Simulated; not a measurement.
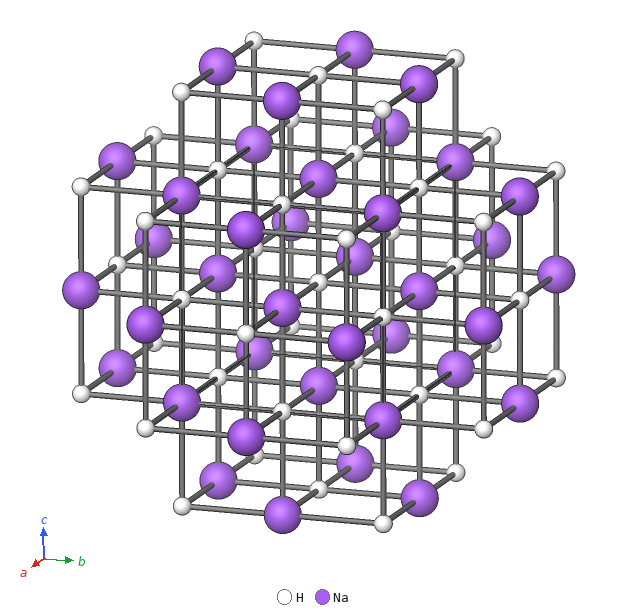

Ball-and-stick drawing of the structure, looking slightly off an axis. The drawn cell (a repeat of the simulation cell) is outlined; an atom on or near a face, edge or corner is repeated at each equivalent position. Bonded atoms from the next cells complete the picture.

NaH, a = 4.783 Å, b = 4.783 Å, c = 4.783 Å, α = 89.72°, β = 89.72°, γ = 89.72°. Strictly the space group is R-3m (No. 166, within 0.01 Å). It is a distorted form of a face-centred cubic structure, space group Fm-3m (No. 225) within 0.25 Å: rock salt (NaCl type). The cell started as a structure type filled with these elements by a generator (whether the compound takes this form wasn't checked). The cell was then strained or its atoms displaced on purpose. It was run through an electronic-structure code as a DFT input.

This one geometry was computed with an electronic-structure code (DFT, plane waves, PAW) at three levels of theory: PBE, r2SCAN and HSE06. It was relaxed with r2SCAN and then strained.

How does the band gap change with the level of theory?

PBE: a gap of 3.77 eV, indirect; r2SCAN: a gap of 4.37 eV, indirect; HSE06: a gap of 4.82 eV, indirect.

Collect the results in a table.

| level | cutoff (eV) | k-mesh of the run's cell | gap (eV) | pressure (GPa) |
| --- | --- | --- | --- | --- |
| PBE | 420 | 10×10×10 | 3.77 | 0.8 |
| r2SCAN | 500 | 10×10×10 | 4.37 | 0.2 |
| HSE06 | 420 | 6×6×6 | 4.82 | 0.4 |

Gaps are taken on the k-mesh, the band path or extra points of each run.

Wall-clock times with 2 atoms in the input: PBE single point, 1.3 s; r2SCAN single point, 3.1 s; HSE06 single point, 20 s. They ran on 2 threads of Arm Neoverse V1. Launch command: `dft run input.yaml --threads 2 --pin off --max-ram 2211MiB --backend cpu --events-out ev --progress --plain --runs-dir out`. The times give a sense of scale, and aren't a controlled comparison. The hosts were shared, and the program was a development build.
